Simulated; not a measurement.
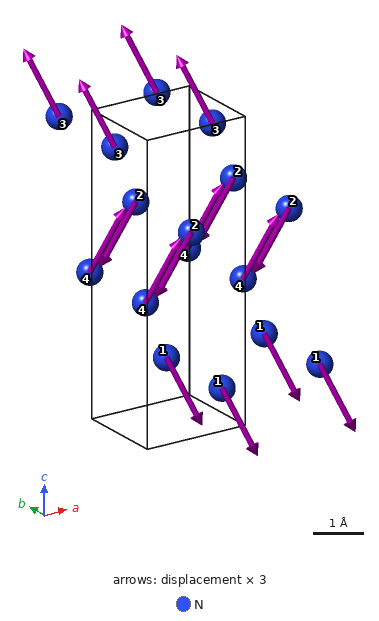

A relaxation of a crystal of N (built on the iodine_64 type) (coarse preliminary run). The starting structure is drawn; purple arrows show the displacements (the part carried along by the change of the cell is left out), magnified 3 times.

The picture is a ball-and-stick view of the cell of the calculation, repeated 2 × 2 × 1 with one cell outlined, seen slightly off an axis.

Case: iodine type (Cmce, No. 64).

These are results of DFT r2SCAN, scalar-relativistic, plane waves, PAW, not measurements.

Input
```yaml
crystal:
  lattice:
    - [2.3667967175, -1.5642715727, 0.0]
    - [2.3667967175, 1.5642715727, 0.0]
    - [0.0, 0.0, 6.3810535897]
  atoms:
    - { symbol: "N", position: [0.85, 0.15, 0.117] }
    - { symbol: "N", position: [0.65, 0.35, 0.617] }
    - { symbol: "N", position: [0.15, 0.85, 0.883] }
    - { symbol: "N", position: [0.35, 0.65, 0.383] }
basis:
  ecutwfc: 500
kpoints:
  mp_grid: { grid: [6, 6, 4] }
hamiltonian:
  xc: r2scan
scf:
  occupations: { method: gaussian, width: 0.1 }
  lower_state_search: "off"
output:
  forces: true
  stress: true
  eigenvalues: true
relax:
  adjacent_minimum: "off"
  f_tol: 0.04
  max_steps: 70
  cell: { stress_tol: 0.4 }
```

Question: What happened in the run?

Answer: After 11 accepted moves (14 points after the start) the energy has fallen by 4503 meV per atom. Largest force component: 6.7 eV/Å at the start, 0.029 eV/Å at the end. The pressure goes from −36.11 to 0.10 GPa. The line search rejected the trial step at point 4 of the run, counted from 0. At 2 points the geometry stayed and the basis and grid were re-selected for the new cell (energy shift of 20.8 meV per atom at most each time). The largest moves relative to the cell, 0.52 Å, are those of N1, N2, N3 and N4. N4 goes along [1 −1 1]. The volume changes by +92.8 %, with a = b 2.837 → 3.655 Å (+28.8 %), c 6.381 → 7.338 Å (+15.0 %), γ 66.9° → 68.3°. Some distances before and after: N1–N3 1.764 → 1.093 Å. The space group stays Cmce (No. 64). The run took of the order of 26 core-seconds on a shared host.
